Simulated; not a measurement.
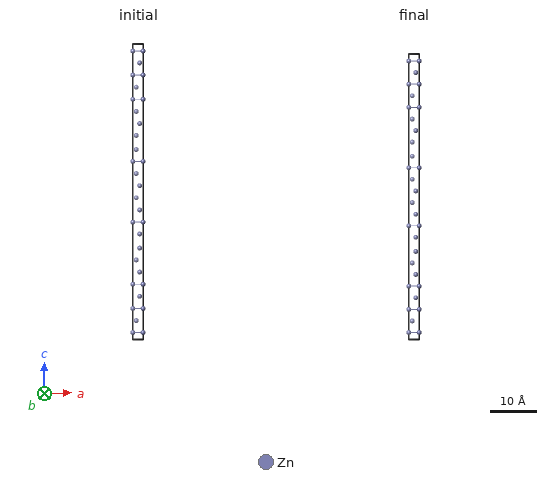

The structure of a crystal of Zn (built on the C_166 type) before (left) and after (right) a relaxation, at one scale.

The picture is a ball-and-stick view of the conventional cell (3 times the calculation's cell), seen along the b axis. Lengths and directions refer to the drawn axes.

Case: C type (R-3m, No. 166).

All numbers below come from DFT PBE, scalar-relativistic, plane waves, PAW. Set-up: plane-wave cutoff 420 eV; k-point mesh 18 × 18 × 18; occupations gaussian; smearing width 0.1 eV; no spin polarisation; cell and atoms relaxed; force threshold 0.01 eV/Å; at most 80 steps.

Q: Summarise the run.

A: Over 3 accepted moves (5 points after the start) the energy falls by 4.2 meV per atom. Largest force component: 0.039 eV/Å at the start, 0.0024 eV/Å at the end. The pressure goes from 0.19 to 0.00 GPa. The line search rejected the trial step at point 3 of the run, counted from 0. The SCF was repeated once at an unchanged geometry on a basis and grid sized afresh for the cell, which shifted the energy by 0.1 meV per atom at most. The largest moves relative to the cell, 0.066 Å, are those of Zn atoms. The drawn cell changes as follows: a = b 2.602 → 2.628 Å (+1.0 %), c 65.015 → 62.812 Å (−3.4 %); the volume changes by −1.4 %. Among the contacts that change: Zn–Zn 2.602 → 2.628 Å. The space group stays R-3m (No. 166). The run took roughly 28 core-minutes on a shared host.
